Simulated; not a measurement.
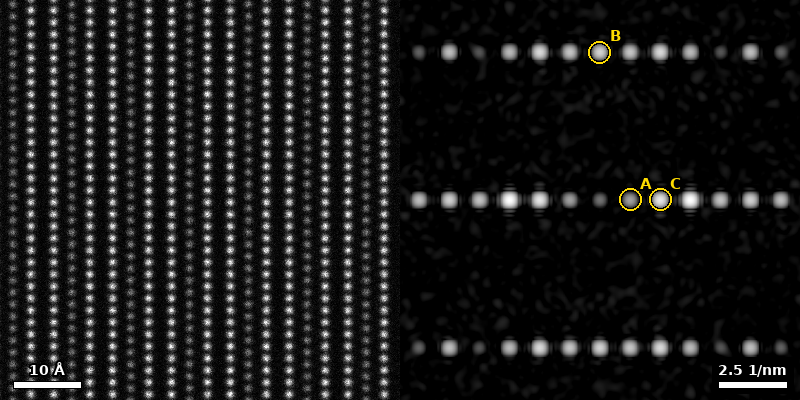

Dark-field STEM-like image of a crystal. Simulation: incoherent imaging, intensity Z^1.7 per atom, probe width 0.89 Å, thin sample. The probe carries 15 % of its weight in a tail 2.5 times as wide. Shot noise was added.

The right panel is the modulus of the image's Fourier transform on a logarithmic scale.

Which lattice spacings do the marked spots stand for, and what angle do A and B enclose?

A: 8.8 Å, B: 1.8 Å, C: 4.4 Å; A and B enclose about 90°.

The crystal is I (Cmmm, No. 65) along [210]; the spots are (001), (2 -4 0) and (002). Structure used: coordinates from a relaxation with DFT PBE, scalar-relativistic, plane waves, PAW; the starting structure was generated, so it need not be a known form of this composition.

Cost: the PBE cell relaxation behind this (5 atoms in its input) took 7 min of wall time on one thread (processor not recorded). The program was a development build.
